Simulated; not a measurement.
## Run report: BAs, band-structure calculation

- system: BAs (2 atoms in the cell)
- method: DFT, PBE, plane waves, PAW, no spin polarisation

The structure was built on a prototype by a generator. The geometry comes from this level: r2SCAN (a point of a series of strains). It belongs to a series of runs on one base structure; here: epitaxial_111 strain -4.0%. Figures and captions count atoms from 1; the log counts them from 0 in places.

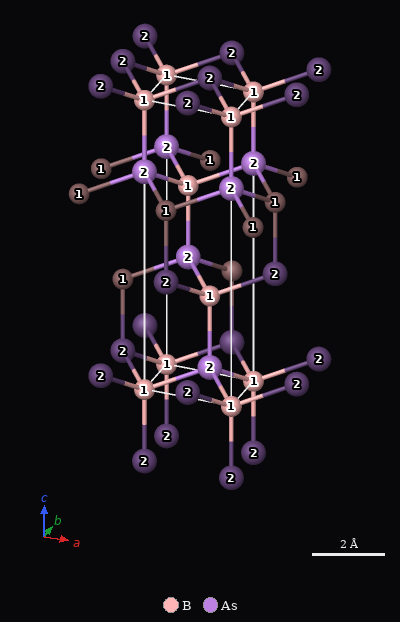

Fig. 1: The input geometry (ball-and-stick view of the cell 3 times as large as that of the calculation, set on its symmetry axes, seen slightly off an axis; neighbours outside the cell are drawn fainter; atoms are numbered from 1 in the order of the input). Near neighbours in the crystal (not all of them lie inside the picture): B has 4 As at 2.01 to 2.06 Å; As has 4 B at 2.01 to 2.06 Å.

## Key numbers

- outcome: converged
- space group (tolerance 0.01 Å): R3m (160)
- electrons treated: 18
- free energy: −5011.9643 eV
- Fermi energy: 12.832 eV
- gap on the k-point mesh: 0.83 eV
- pressure: 14.21 GPa
- largest force (length of the vector): 0.046 eV/Å
- hardware: 2 threads of AMD EPYC (Zen 3), 1656 GiB of memory available, shared host
- wall time: 2 s (CPU time 3.8 s)
- peak memory: 0.48 GiB

The cell is under a pressure of 14.2 GPa at this level, so it is not at its volume of zero pressure.

## Input
```yaml
crystal:
  lattice:
    - [0.0779949437, 2.3741878436, 2.3741878436]
    - [2.3741878436, 0.0779949437, 2.3741878436]
    - [2.3741878436, 2.3741878436, 0.0779949437]
  atoms:
    - { symbol: B, position: [0.0015795082, 0.0015795082, 0.0015795082] }
    - { symbol: As, position: [0.2484204918, 0.2484204918, 0.2484204918] }
kpoints:
  mp_grid: { grid: [10, 10, 10] }
  band_path:
    path:
      - [0.0, 0.0, 0.0]
      - [-0.5, -0.5, 0.0]
      - [-0.375, -0.375, 0.25]
      - [-0.375, 0.0, 0.375]
      - [0.0, 0.0, 0.5]
      - [-0.5, -0.25, 0.25]
      - [-0.002604, 0.440104, 0.440104]
    npoints: 1
hamiltonian:
  xc: pbe
scf:
  occupations: { method: fermi_dirac, width: 0.02 }
  n_extra_bands: 4
output:
  forces: true
  stress: true
  eigenvalues: true
  write_density: true
  write_potential: true
  elf: true
  volumetric_format: npy
```

Run as:
```bash
dft run input.yaml --threads 2 --pin off --max-ram 29491MiB --backend cpu --events-out ev --progress --plain --runs-dir out
```

## The program's output
```
scf.n_extra_bands = 4 over 9 filled bands (N_el = 18.0): the run solves 13 bands
Engine: dft, x86_64-unknown-linux-gnu
Pseudopotentials: kind: paw
Pseudopotential: B, paw, valence charge 3, recommended cutoff 420 eV (normal), B.paw
Pseudopotential: As, paw, valence charge 15, recommended cutoff 420 eV (normal), As.paw
Functional definition: PBE
  parameter kappa = 0.804
  parameter beta = 0.06672455060314922
  exchange = pbe_x(kappa = kappa, mu = beta*pi^2/3)
  correlation = pbe_c(beta = beta)
Crystal: 2 atoms, lattice volume = 25.447 Å³
Basis set: ecut = 420 eV, 531 PW (Γ), exchange–correlation on 48×48×48 points (8 copies of the dense FFT grid, shifted against one another)
Bands: 13, of which v1, the nominal top of the filled ones, is band 9 counted from 1 (8 counted from 0)
Symmetry: 6 space group operations
Space group: R3m (ITA 160), of the structure as read, at distance tolerance 2.9e-5 Å
k-points: 116 of 1000 (time reversal used)
Non-local potential: B, projectors of the file, l = 0: 2, l = 1: 2, l = 2: 1
Non-local potential: As, projectors of the file, l = 0: 2, l = 1: 2, l = 2: 3, l = 3: 1
PAW form: soft (Blöchl's): semilocal exchange-correlation on the pseudo side does not see the compensation charge
PAW one-centre angular grid: B, 110 points (default); XC on 64 Gauss nodes
PAW one-centre angular grid: As, 590 points (default); XC on 64 Gauss nodes
Initial density: superposition of atomic densities (neutral atoms: chi_scale 0, normalization atom), corrected by the library's trained network
Initial wavefunctions: pseudopotential atomic-orbital guess
Functional: x = pbe(κ = 0.804, μ = 0.2195149727645171), c = pbe(β = 0.06672455060314922)
SCF iter   1: F=—  HF=-5011.963995 eV  |F-HF|=—  |Δ(HF+E_count)|=         —  Δρ=1.16e-3  dr2=2.72e-4  ethr=1.77e-3  ⟨swp⟩=6.0  Hψ=8461  notcnv=0
preconditioner: auto → none  [insulator: Δε(μ)=0.832 eV  Ē_g=12.953 eV  σ=0.020 eV  W_gap=1.00  n_scr=8 (ndim 8)  ℏωp=20.8 eV  f_vac=0.000  D(μ)=0.00/eV (n_scr^D=0)  ε∞_Penn≈3.6]
SCF iter   2: F=—  HF=-5011.964250 eV  |F-HF|=—  |Δ(HF+E_count)|=   2.54e-4  Δρ=6.42e-4  dr2=6.71e-5  ethr=1.51e-6  ⟨swp⟩=2.0  Hψ=3761  notcnv=0
SCF iter   3: F=—  HF=-5011.964272 eV  |F-HF|=—  |Δ(HF+E_count)|=   2.21e-5  Δρ=3.29e-4  dr2=1.39e-5  ethr=3.73e-7  ⟨swp⟩=2.0  Hψ=2546  notcnv=0
SCF iter   4: F=—  HF=-5011.964296 eV  |F-HF|=—  |Δ(HF+E_count)|=   2.43e-5  Δρ=1.08e-4  dr2=2.04e-6  ethr=7.71e-8  ⟨swp⟩=3.0  Hψ=2719  notcnv=0
SCF iter   5: F=—  HF=-5011.964299 eV  |F-HF|=—  |Δ(HF+E_count)|=   2.89e-6  Δρ=3.94e-5  dr2=4.05e-7  ethr=1.13e-8  ⟨swp⟩=2.0  Hψ=1972  notcnv=0
SCF iter   6: F=-5011.964299 eV  HF=-5011.964299 eV  |F-HF|=3.57e-8  |Δ(HF+E_count)|=   7.01e-8  Δρ=1.27e-5  dr2=2.67e-8  ethr=5.56e-10  ⟨swp⟩=8.5  Hψ=10595  notcnv=0
SCF 1 converged in 6 iterations: F = -5011.964299 eV  dr2 = 2.67e-8
  greatest PAW one-centre occupation: 0.999 electrons in one spin orbital (limit 2), on the As atom at site 1 (counted from 0), in its partial waves of l = 2
```

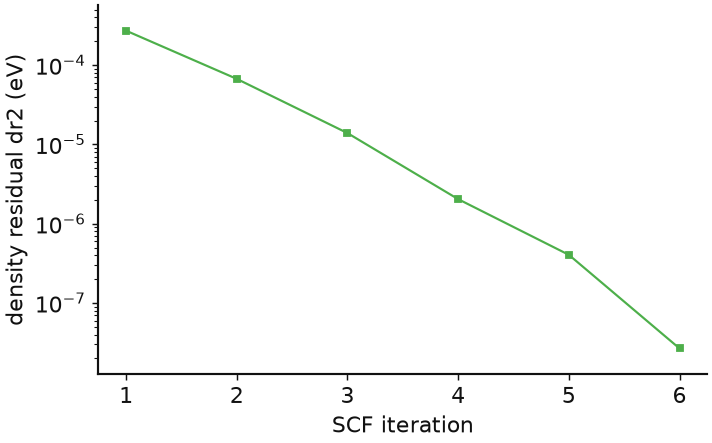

Fig. 2: Convergence of the self-consistent field: density residual dr2 against the SCF iteration. The residual falls at every step.

```
NSCF: frozen V_eff on 7 k-points
SCF converged after 6 iterations
Free energy (F): -5011.964299 eV
Harris-Foulkes:  -5011.964299 eV  (|F-HF|=3.57e-8)
Internal energy: -5011.964299 eV  (E = F + TS)
E sigma→0 (E₀):  -5011.964299 eV
Fermi energy:    12.832021 eV
--- Per-component energies (eV) ---
  E_band       = -193.243090
  E_kinetic    = 155.233448
  E_local      = -1634.137706  (includes V_loc(G=0)·N_el)
  E_nonlocal   = -657.647398
  E_hartree    = 917.731159
  E_xc         = -112.571348
  E_vxc        = -119.163397  (∫ρ·V_xc dr)
  E_paw        = -1915.328925  (= ΣΔE_a)
  E_vpaw       = 227.016459  (= ΣTr[D̂ρ^β])
  E_aug_tail   = 0.000006  (compensation charges beyond the density's cutoff)
  E_ewald      = -1765.243534
  E_smearing   = -0.000000  (= −TS)
  E_closure    = 0.000000  (closes the sum)
  Σ components = -5011.964299   (vs F -5011.964299, Δ=0.00e0)
--- Forces (eV/Å), atoms counted from 1 ---
  atom   1  B      0.02657541     0.02657541     0.02657541
  atom   2  As    -0.02658064    -0.02658064    -0.02658064
  max |Σ_I F_I| component: 5.23e-6 eV/Å
--- Stress (GPa, compression-positive) ---
       14.212439      -5.800523      -5.800523
       -5.800523      14.212439      -5.800523
       -5.800523      -5.800523      14.212439
  P = ⅓ Tr σ = 14.2124 GPa (142.124 kbar)
--- Band table (eV; the first three rows and the last of 116) ---
  k-point 0: bands = ["-23.6561", "-23.6537", "-23.6537", "-23.6255", "-23.6255", "-3.7973", "11.8971", "12.4293", "12.4293", "14.9144", "15.9055", "15.9055", "18.0247"]
  k-point 1: bands = ["-23.6549", "-23.6534", "-23.6526", "-23.6256", "-23.6252", "-3.6174", "10.9683", "11.6346", "12.0752", "15.2984", "16.0932", "16.3395", "18.7920"]
  k-point 2: bands = ["-23.6528", "-23.6520", "-23.6502", "-23.6257", "-23.6240", "-3.0849", "8.5006", "11.0251", "11.4083", "15.5253", "16.5129", "17.0624", "20.1405"]
  k-point 115: bands = ["-23.6507", "-23.6464", "-23.6464", "-23.6241", "-23.6241", "-1.0365", "2.9037", "10.6889", "10.6889", "16.0701", "17.4365", "17.4365", "21.5469"]
```

## File bands.tsv
```
# k_distance	band_0	band_1	band_2	band_3	band_4	band_5	band_6	band_7	band_8	band_9	band_10	band_11	band_12
# fermi_ev = 12.832021
# lock_threshold_ev = 1e-6
# [0, 0, 0] at k_distance = 0.000000
# [-0.5, -0.5, 0] at k_distance = 1.346428
# [-0.375, -0.375, 0.25] at k_distance = 1.814647
# [-0.375, 0, 0.375] at k_distance = 2.643625
# [0, 0, 0.5] at k_distance = 3.472603
# [-0.5, -0.25, 0.25] at k_distance = 4.409041
# [-0.002604, 0.440104, 0.440104] at k_distance = 5.831877
# levels_relative_to = fermi_ev
# free_energy_ev = -5011.964299
# largest_residual_norms_ev = 3.997e-4 4.982e-4 5.178e-4 3.425e-4 4.518e-4 3.631e-4 4.395e-4 8.014e-4 1.081e-3 4.949e-4 7.404e-4 1.091e-3 9.423e-4
0.000000	-36.488090	-36.485681	-36.485681	-36.457508	-36.457508	-16.629331	-0.934897	-0.402694	-0.402694	2.082344	3.073446	3.073446	5.192696
1.346428	-36.493434	-36.467891	-36.466499	-36.463275	-36.448357	-12.075256	-9.484774	-5.198461	-4.660820	0.424006	1.168581	11.311332	11.339422
1.814647	-36.487601	-36.470708	-36.469121	-36.462101	-36.451258	-12.222504	-9.033518	-7.043659	-4.054035	1.780614	4.636972	9.069774	9.584927
2.643625	-36.486736	-36.471628	-36.468699	-36.460399	-36.452139	-12.005046	-9.060102	-6.919695	-4.533503	1.102737	5.671864	8.694196	10.054782
3.472603	-36.482923	-36.479223	-36.478775	-36.455593	-36.450284	-13.368326	-9.853805	-2.731959	-2.516400	2.244730	4.067745	4.393499	8.339647
4.409041	-36.482224	-36.477264	-36.466638	-36.460969	-36.452366	-11.890882	-8.928155	-6.486982	-6.162380	4.552174	5.613921	6.407780	7.218992
5.831877	-36.493208	-36.468068	-36.467111	-36.463534	-36.448693	-12.534330	-8.926490	-5.115154	-4.579221	0.413724	1.380641	10.902854	10.954903
```

## File rho_z.tsv
```
# z_ang	rho[e/angstrom^3]
# format = dft-planar-average/11
# lattice	0.077994944	2.374187844	2.374187844
# lattice	2.374187844	0.077994944	2.374187844
# lattice	2.374187844	2.374187844	0.077994944
# sites	2
# site	5	0.007623292	0.007623292	0.007623292
# site	33	1.198969366	1.198969366	1.198969366
0.000000	4.975586e-1
0.139938	6.408536e-1
0.279876	8.701653e-1
0.419814	1.194792e0
0.559752	1.564931e0
0.699691	1.860678e0
0.839629	1.947503e0
0.979567	1.771375e0
1.119505	1.404212e0
1.259443	9.905669e-1
1.399381	6.507229e-1
1.539319	4.283364e-1
1.679257	3.054774e-1
1.819195	2.442184e-1
1.959133	2.144185e-1
2.099072	2.002034e-1
2.239010	1.960705e-1
2.378948	2.013037e-1
2.518886	2.158828e-1
2.658824	2.390973e-1
2.798762	2.697972e-1
2.938700	3.069410e-1
3.078638	3.514747e-1
3.218576	4.098482e-1
```

## File v_z.tsv
```
# z_ang	v_es[eV]	v_tot[eV]
# format = dft-planar-average/11
# xc	pbe
# density_cutoff_ev	1680
# datasets	B=:simpson_from_first_knot:soft	As=:simpson_from_first_knot:soft
# lattice	0.077994944	2.374187844	2.374187844
# lattice	2.374187844	0.077994944	2.374187844
# lattice	2.374187844	2.374187844	0.077994944
# sites	2
# site	5	0.007623292	0.007623292	0.007623292
# site	33	1.198969366	1.198969366	1.198969366
0.000000	1.068585e0	-1.115789e1
0.139938	7.670004e-1	-1.189276e1
0.279876	1.457274e0	-1.152367e1
0.419814	2.890504e0	-1.027523e1
0.559752	4.655839e0	-8.558833e0
0.699691	6.284508e0	-6.843970e0
0.839629	7.400750e0	-5.495166e0
0.979567	7.889289e0	-4.633636e0
1.119505	7.931830e0	-4.095770e0
1.259443	7.830795e0	-3.594902e0
1.399381	7.835978e0	-2.917724e0
1.539319	8.163385e0	-1.928198e0
1.679257	8.938436e0	-5.913803e-1
1.819195	1.008024e1	9.767382e-1
1.959133	1.129005e1	2.488643e0
2.099072	1.218098e1	3.547482e0
2.239010	1.254674e1	3.927022e0
2.378948	1.242645e1	3.675251e0
2.518886	1.179400e1	2.775307e0
2.658824	1.055897e1	1.146440e0
2.798762	8.796511e0	-1.103833e0
2.938700	6.660266e0	-3.803531e0
3.078638	4.380481e0	-6.705272e0
3.218576	2.365271e0	-9.331072e0
```

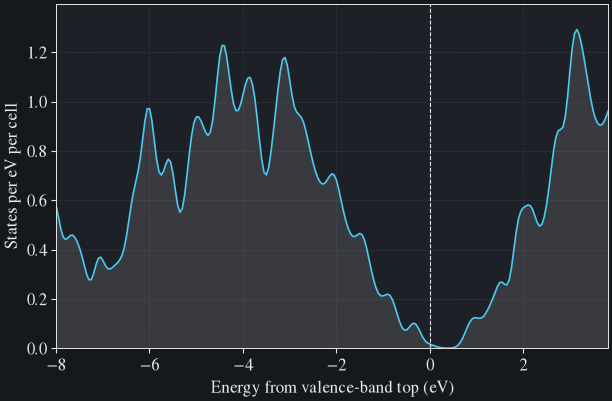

Fig. 3: Density of states (the curve is built from the levels of the k mesh with Gaussians 0.3 eV wide, which also blur the band edges), with energies from the valence-band top. There is a gap of 0.83 eV on the k-point mesh. Small ripples come from the finite k-point mesh.

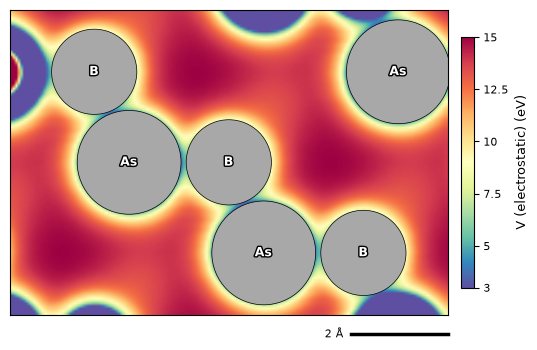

Fig. 4: Electrostatic potential (local pseudopotential plus Hartree) felt by an electron on the (110) plane of the conventional cell. Grey discs, where drawn, cover atomic cores. Atoms in the plane: B and As. Outside the cores the potential energy rises away from the atoms and is highest about 2.0 Å from the nearest atoms; outside the discs it spans about 12 eV, and its zero is arbitrary. In a PAW calculation such maps are meaningful between the atoms, not at the nuclei.
